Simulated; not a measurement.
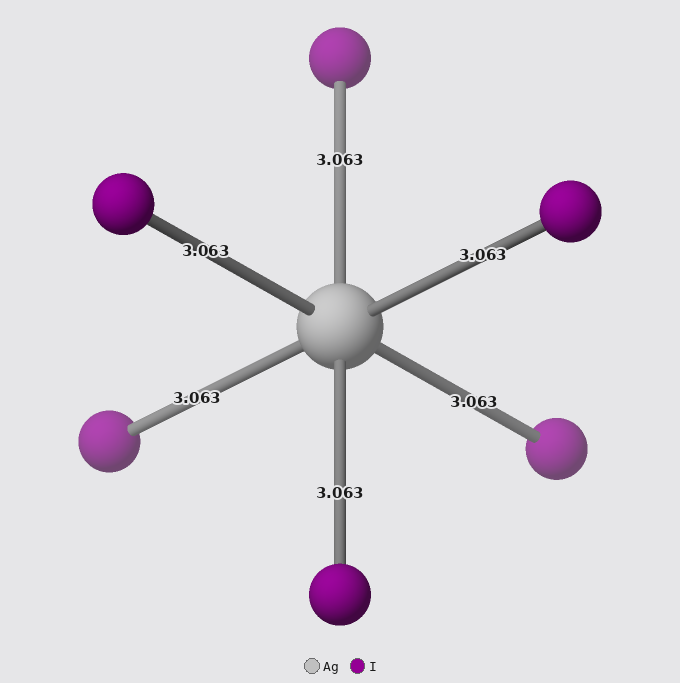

The surroundings of site Ag1 (at 0.000, 0.000, 0.000) in AgI (Fm-3m), with bond lengths in Å.

Source of the atomic positions: the input geometry of an electronic-structure calculation (not necessarily at equilibrium); the starting structure was generated, so it need not be a known form of this composition.

```xyz
8
Lattice="6.1251 0.0000 0.0000 0.0000 6.1251 0.0000 0.0000 0.0000 6.1251" Properties=species:S:1:pos:R:3 pbc="T T T"
Ag    0.0000    0.0000    0.0000
I     3.0626    0.0000    0.0000
Ag    0.0000    3.0626    3.0626
I     3.0626    3.0626    3.0626
Ag    3.0626    0.0000    3.0626
I     0.0000    0.0000    3.0626
Ag    3.0626    3.0626    0.0000
I     0.0000    3.0626    0.0000
```

Bond valence s = exp((R0 − d)/b), R0 fitted to published crystal structures with b = 0.37 Å; R0 in Å: Ag+–I 2.343.

**Calculate the bond-valence sum of Ag1 from the bonds drawn.**

6 × 0.143 = 0.86 v.u., against a formal valence of 1: underbonded (bonds long for this ion) by 0.14.

**And over the whole structure?**

```csv
site,"x, y, z",formal valence,bond-valence sum,difference
Ag1,"0.000, 0.000, 0.000",+1,0.86,-0.14
I1,"0.500, 0.000, 0.000",−1,0.86,-0.14
```

These sums include all anions within 5 Å. The global instability index (root mean square of the differences over all atoms) is 0.14 v.u.: moderate strain, common in real structures. The cell was not relaxed for this table, and a volume that is off by a few per cent shifts all sums together.

The r2SCAN single point behind this (2 atoms in its input) took 3.9 s of wall time on 4 threads (processor not recorded). Launch command: `dft run input.yaml --threads 4 --pin off --max-ram 3686MiB --backend cpu --events-out ev --progress --plain --runs-dir out`. The program was a development build.
